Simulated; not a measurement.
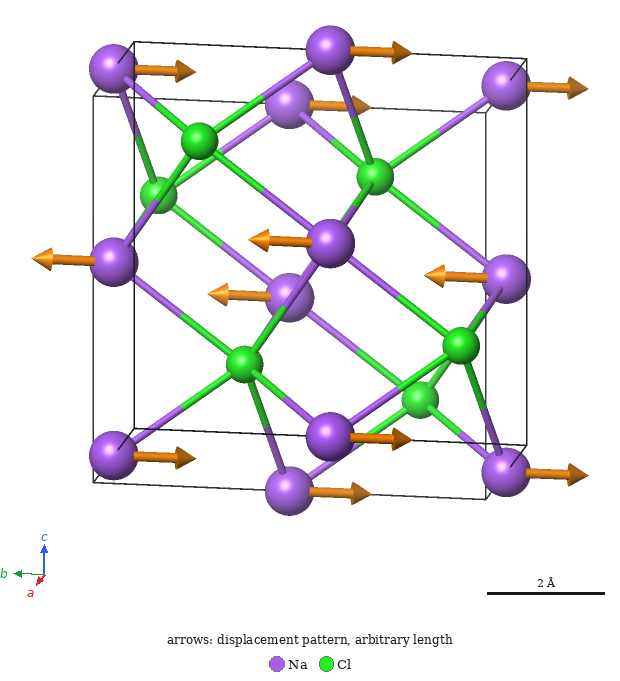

One vibrational mode of solid NaCl (a generated structure) at the zone centre. The orange arrows give the relative displacements of the atoms. Style: ball-and-stick. Shown: the conventional cell (2 times the calculation's cell), from a free direction. Lengths and directions refer to the drawn axes.

These are results of an electronic-structure code, DFT PBE, scalar-relativistic, plane waves, PAW, not measurements.

Input
```yaml
crystal:
  lattice:
    - [1.9770038005, -3.4259497123, 0.0]
    - [1.9770038005, 3.4259497123, 0.0]
    - [0.0, 0.0, 6.8429578615]
  atoms:
    - { symbol: Na, position: [0.5, 0.5, 0.5] }
    - { symbol: Na, position: [0.5, 0.5, 0.0] }
    - { symbol: Cl, position: [0.833390954, 0.166609046, 0.25] }
    - { symbol: Cl, position: [0.166609046, 0.833390954, 0.75] }
basis:
  ecutwfc: 420
kpoints:
  mp_grid: { grid: [8, 8, 4] }
hamiltonian:
  xc: pbe
scf:
  occupations: { method: fixed }
output:
  eigenvalues: true
phonons:
  method: dfpt
  dielectric: true
  rigid_motions: translations
  eigenvectors: true
  qmesh: [2, 2, 1]
  temperatures: { t_max: 1000, t_step: 100 }
  qpath:
    path:
      - [[0.0, 0.0, 0.0], [-0.5, 0.5, 0.0], [-0.33325169, 0.66674831, 0.0]]
      - [[0.33325169, 0.33325169, 0.0], [0.0, 0.0, 0.0], [0.0, 0.0, 0.5], [0.33325169, 0.33325169, 0.5]]
      - [[-0.33325169, 0.66674831, 0.5], [-0.5, 0.5, 0.5], [-0.5, 0.5, 0.0]]
      - [[0.0, 0.0, 0.0], [0.0, 0.5, 0.0], [0.0, 0.5, 0.5], [0.0, 0.0, 0.5], [-0.5, 0.5, 0.5]]
    npoints: 8
```

Launched with:
```bash
dft run input.yaml --threads 1 --pin off --max-ram 2048MiB --backend cpu --events-out ev --progress --plain --runs-dir out
```

Frequencies are those without the non-analytic (LO–TO) term.

### What mode is this, and where does it lie in the spectrum?

This is the B₁u mode at 106 cm⁻¹, optical level 2 of 8, counted from below (close levels taken together), infrared-active by symmetry. The Cl atoms stay at rest; all motion is along b; atoms of one kind move against one another, with no net shift of their sublattice; it stretches short Cl–Na bonds (2.85 Å).

Timing: the PBE phonon run behind this took 4.6 min on one thread of Intel Xeon Platinum 8488C (Sapphire Rapids), with a peak memory of 1.2 GiB. The host was shared with other jobs. The program was a development build.
